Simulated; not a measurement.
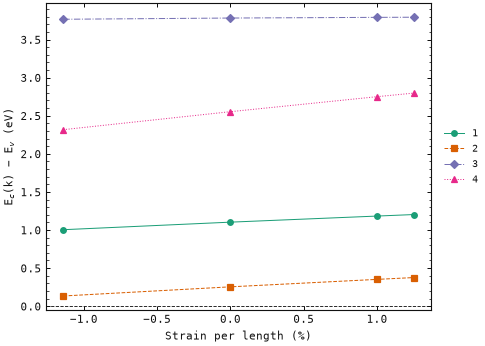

Lowest conduction level at each named k point, counted from the valence-band top at L. The names follow the standardised cell of this lattice; in reduced coordinates of the cell that was run, L is (0.5, 0.5, 0.5), W is (0.5, 0.25, 0.75) and X is (0.5, 0, 0.5). The curves are numbered.

System: rocksalt SnTe, space group Fm-3m, 2 atoms in the primitive cell, relaxed with r2SCAN; unstrained, cubic a = 6.379 Å. All lengths are scaled by the strain listed; symmetry fixes the atoms. Points keep the names and reduced coordinates of the unstrained primitive cell. HSE06, built-in PAW set, no spin polarisation, no spin-orbit coupling, 6×6×6 k mesh, 420 eV cutoff.

Q: Which curve belongs to which k point: L, W, X and Γ?

A: 1 is W; 2 is L; 3 is Γ; 4 is X. L rises by 0.25 eV, W rises by 0.20 eV, X rises by 0.48 eV and Γ stays within 0.03 eV.

Q: Which of these conduction levels is lowest, and does that change?

A: The lowest is the one at L, over the whole range, so among these points the gap stays direct.

The PAW data sets were made with another functional. Spin-orbit coupling is left out, which matters for Te and Sn.

Timing: 4 timed runs behind this (HSE06 single point; inputs of 2 atoms) took 40 s to 2.1 min of wall time each, on 2 to 4 threads of AMD EPYC 7R13 (Zen 3) or Intel Xeon Platinum 8259CL (Skylake/Cascade Lake), where recorded, plus one NVIDIA H100 GPU for one of the runs. Some hosts were shared, so the times are rough. The program was a development build.
